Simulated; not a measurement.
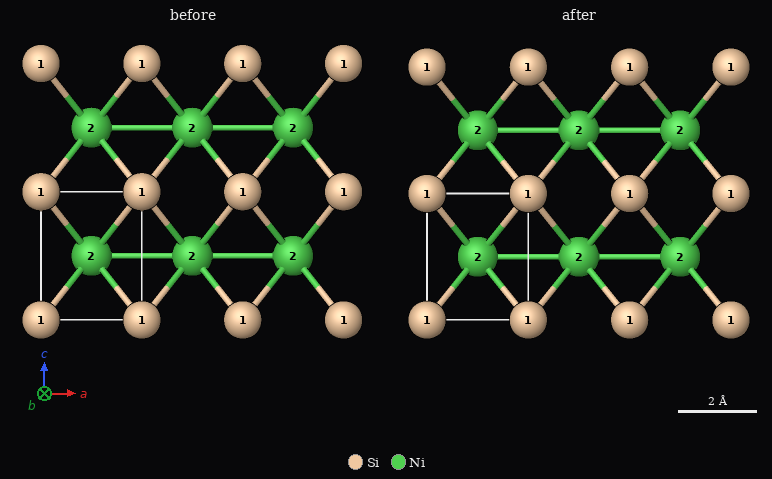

The structure of a crystal of SiNi (a generated structure, set up in P4/mmm) (coarse preliminary run) before (left) and after (right) a relaxation, at one scale.

The picture is a ball-and-stick view of the cell of the calculation, repeated 3 × 1 × 2 with one cell outlined, seen along the b axis.

These are results of DFT PBE, scalar-relativistic, plane waves, PAW, not measurements. Set-up: plane-wave cutoff 420 eV; k-point mesh 6 × 6 × 6; occupations gaussian; smearing width 0.1 eV; no spin polarisation; cell and atoms relaxed; force threshold 0.04 eV/Å; at most 70 steps.

Summarise the run.

After 2 accepted moves (3 points after the start) the energy has fallen by 1.0 meV per atom. All forces vanish by symmetry, so only the cell relaxes. The pressure goes from −0.59 to 0.11 GPa. At 1 point the geometry stayed and the basis and grid were re-selected for the new cell (energy shift of less than 0.05 meV per atom at most each time). No atom moves by more than 0.005 Å relative to the cell. The drawn cell changes as follows: a = b 2.616 → 2.628 Å (+0.5 %), c 3.325 → 3.279 Å (−1.4 %); the volume changes by −0.5 %. Some distances before and after: Ni2–Ni2 2.616 → 2.628 Å, Si1–Ni2 2.487 → 2.478 Å. The space group stays P4/mmm (No. 123). The run took 8.5 s on 1 thread of Intel(R) Xeon(R) Platinum 8175M CPU @ 2.50GHz (Skylake/Cascade Lake) (shared host), peak memory 0.34 GiB.

Limits of the set-up: the k-point mesh may be coarse for a cell with partly filled bands; an element that often carries a moment was run without spin polarisation.
